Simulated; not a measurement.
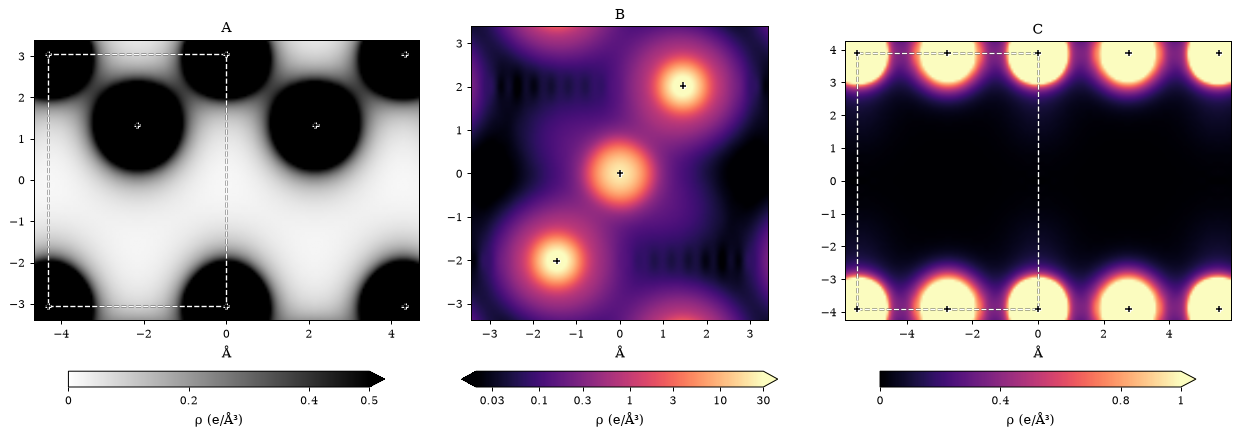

The valence charge density (pseudo) of 3 systems, each on a plane through atoms (crosses mark nuclei in the plane).

All numbers below come from DFT PBE, scalar-relativistic, plane waves, PAW.

System 1: BiRh, the (100) plane of the conventional cell. Space group Imm2; started from the zincblende prototype, which need not be the ambient phase; changed on purpose from its base cell (atom 1 (Rh) moved 0.2 A along x); not relaxed (largest force 1.7 eV/Å); computed without spin polarisation.

System 2: CrSe2, the (110) plane of the conventional cell. Space group P-3m1; started from the CdI2 prototype, which need not be the ambient phase; changed on purpose from its base cell (volume × 1.040); spin-polarised.

System 3: RhI3, the (110) plane of the conventional cell. Space group Pm-3m; started from the ReO3 prototype, which need not be the ambient phase; changed on purpose from its base cell (volume × 1.040); computed without spin polarisation.

```xyz
4
Lattice="5.5243 0.0000 0.0000 0.0000 5.5243 0.0000 0.0000 0.0000 5.5243" Properties=species:S:1:pos:R:3 pbc="T T T"
Rh    0.0000    0.0000    0.0000
I     2.7622    0.0000    0.0000
I     0.0000    0.0000    2.7622
I     0.0000    2.7622    0.0000
```

Which map belongs to which system?

Panel A is system 1, BiRh: the plane holds Rh and Bi. Bi–Rh (2.76 Å): the density is about 0.38 e/Å³ at the midpoint. Panel B is system 2, CrSe2: the plane holds Cr and Se. Cr–Se (2.50 Å): the density is about 0.45 e/Å³ at the midpoint. Panel C is system 3, RhI3: the plane holds Rh and I. Rh–I (2.76 Å): ρ is about 0.36 e/Å³ halfway.

Wall times: PBE single point (2 runs, 2 to 4 atoms), 4.7 to 9.8 s each; PBE fixed-volume relaxation (3 atoms), 66 s. They ran on 2 threads of Arm Neoverse V2. Launch command: `dft run input.yaml --threads 2 --pin off --max-ram 2662MiB --backend cpu --events-out ev --progress --plain --runs-dir out`. Each time covers all that its run computed. The hosts were shared with other jobs. The program was a development build.
